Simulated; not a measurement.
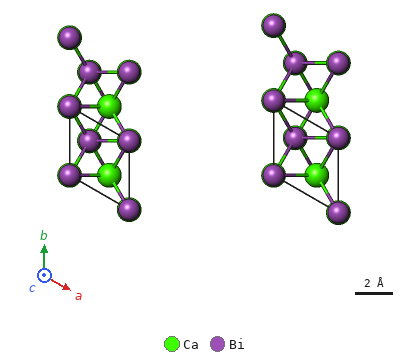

Two geometries of solid Ca$_{2}$Bi (built on the 3R molybdenite_160 type) (coarse preliminary run), drawn at one scale. One is the start of a relaxation, the other its converged end. A ball-and-stick model of the conventional cell (3 times the calculation's cell), repeated 1 × 2 × 1 with one cell outlined, seen along the c axis. Lengths and directions refer to the drawn axes.

Computed with DFT PBE, scalar-relativistic, plane waves, PAW. Settings: plane-wave cutoff 420 eV; k-point mesh 6 × 6 × 6; occupations gaussian; smearing width 0.1 eV; no spin polarisation; cell and atoms relaxed; force threshold 0.04 eV/Å; at most 70 steps.

Which geometry has the lower energy?

The right one is the relaxed one. Case: 3R molybdenite type (R3m, No. 160). Over 5 accepted moves (6 points after the start) the energy falls by 655 meV per atom. Largest force component: 3.3 eV/Å at the start, 0.012 eV/Å at the end. The pressure goes from 19.96 to 0.11 GPa. The SCF was repeated once at an unchanged geometry on a basis and grid sized afresh for the cell, which shifted the energy by 1.1 meV per atom at most. The largest moves relative to the cell, 0.34 Å, are those of Ca atoms. Bi stays in place. The drawn cell changes as follows: a = b 3.760 → 4.091 Å (+8.8 %), c 21.836 → 23.365 Å (+7.0 %); the volume changes by +26.7 %. Some distances before and after: Bi–Ca 2.810 → 3.265 Å. Among the angles between lasting bonds that change: Ca–Bi–Ca 78.9° → 87.2°, Ca–Bi–Ca 84.0° → 77.6°, Bi–Ca–Bi 84.0° → 77.7°. The space group stays R3m (No. 160).

Timing: the PBE cell relaxation behind this (3 atoms in its input) took 23 s (wall time) on one thread of Intel Xeon 6975P-C (Granite Rapids), with a peak memory of 0.44 GiB. The command was `dft run input.yaml --threads 1 --pin off --max-ram 2560MiB --backend cpu --events-out ev --progress --plain --runs-dir out`. The host was shared, so the time is rough. The program was a development build.
